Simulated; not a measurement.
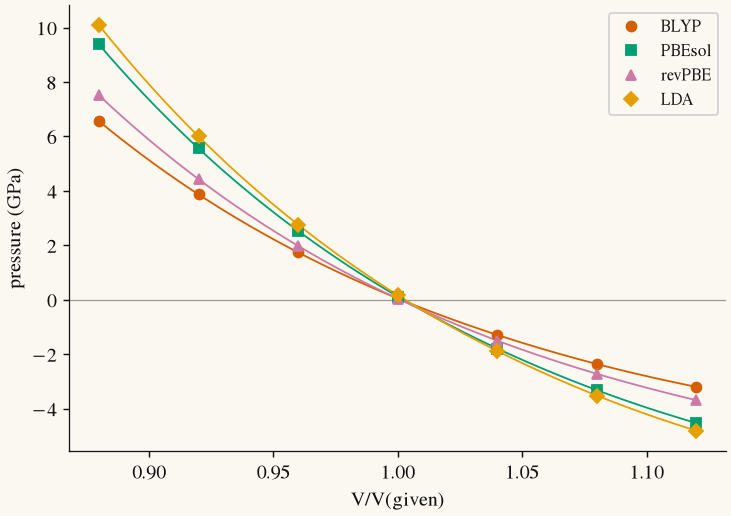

Plotted: pressure against V/V(given), with one curve for each functional, for Bi (space group Pm-3m).

Method: plane-wave DFT, scalar-relativistic PAW made under PBE with cores redone for the functional, no dispersion; the given relaxed cell is scaled uniformly, energy at zero smearing counts from the unscaled cell, pressure at the given Fermi-Dirac smearing is positive in compression. All runs: no spin polarisation.

```tsv
setting	value
wave cutoff	420 eV
smearing width	0.1 eV
k mesh	11×11×11
```

V(given) differs: BLYP 37.88 Å³/atom, PBEsol 33.45 Å³/atom, revPBE 35.96 Å³/atom, LDA 32.63 Å³/atom.

Question: Order the curves by fitted bulk modulus, smallest first.

Answer: BLYP 37.5, revPBE 43.1, PBEsol 53.3, LDA 56.9 GPa.

Question: For BLYP: how does the pressure vary with V/V(given)?

Answer: It falls from 6.56 GPa at V/V(given) 0.88 to −3.20 GPa at 1.12, and changes sign near 1.00.

The computed values:

BLYP:
| V/V(given) | pressure (GPa) |
| --- | --- |
| 0.88 | 6.56 |
| 0.92 | 3.87 |
| 0.96 | 1.74 |
| 1.00 | 0.05 |
| 1.04 | −1.29 |
| 1.08 | −2.36 |
| 1.12 | −3.20 |

PBEsol:
| V/V(given) | pressure (GPa) |
| --- | --- |
| 0.88 | 9.38 |
| 0.92 | 5.56 |
| 0.96 | 2.53 |
| 1.00 | 0.12 |
| 1.04 | −1.79 |
| 1.08 | −3.32 |
| 1.12 | −4.53 |

revPBE:
| V/V(given) | pressure (GPa) |
| --- | --- |
| 0.88 | 7.51 |
| 0.92 | 4.43 |
| 0.96 | 1.98 |
| 1.00 | 0.04 |
| 1.04 | −1.50 |
| 1.08 | −2.72 |
| 1.12 | −3.69 |

LDA:
| V/V(given) | pressure (GPa) |
| --- | --- |
| 0.88 | 10.09 |
| 0.92 | 6.00 |
| 0.96 | 2.76 |
| 1.00 | 0.17 |
| 1.04 | −1.88 |
| 1.08 | −3.52 |
| 1.12 | −4.81 |

Timing: 28 timed runs behind this took 0.47 to 1.4 s of wall time each (median 0.64 s), on 2 threads of Arm Neoverse V1 or Arm Neoverse V2 (where recorded). Among them: revPBE equation of state (7 runs), 0.47 to 0.6 s each; PBEsol equation of state (7 runs), 0.59 to 0.87 s each; BLYP equation of state (7 runs), 0.81 to 1.4 s each. This isn't a like-for-like benchmark. Some hosts were shared, and the program was a development build.
